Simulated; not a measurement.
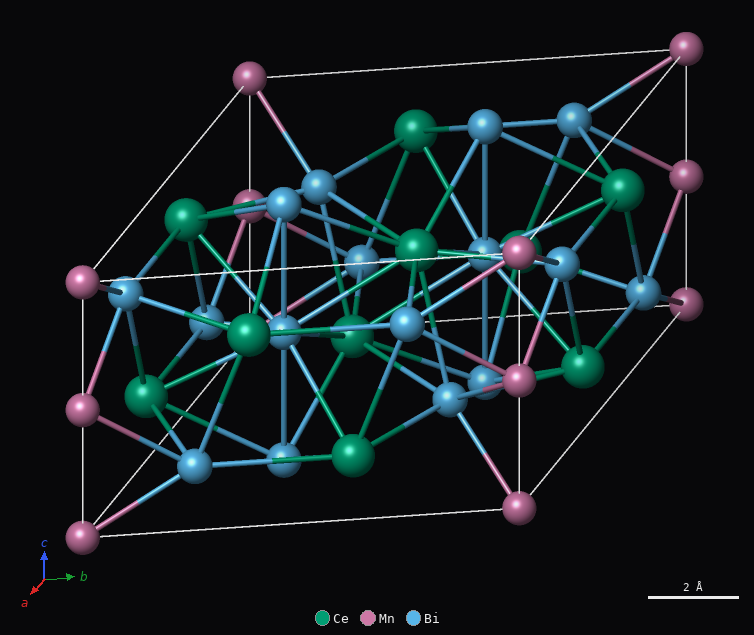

The image is a ball-and-stick drawing of a crystal, viewed from a general direction. The edges of the conventional unit cell are marked.

The lattice constants are a = 9.81 Å, b = 9.81 Å, c = 6.57 Å, α = 90.00°, β = 90.00°, γ = 120.00°.

The composition is Ce$_{3}$MnBi$_{5}$.

Q: Identify the space group.

A: P6_3/mcm (No. 193), with Ce on 6g, Mn on 2b, Bi on 6g and Bi on 4d.

Q: What kind of network do the bonds form?

A: The bonds build a three-dimensional framework.

The structure was taken from a measured structure from the Crystallography Open Database. The cell was then strained or its atoms displaced on purpose. It went into a calculation with the program.

A run of the calculation behind this (18 atoms in its input) took 14 min on 2 threads of Arm Neoverse N1, with a peak memory of 3.2 GiB. The host was shared, and the program was a development build.
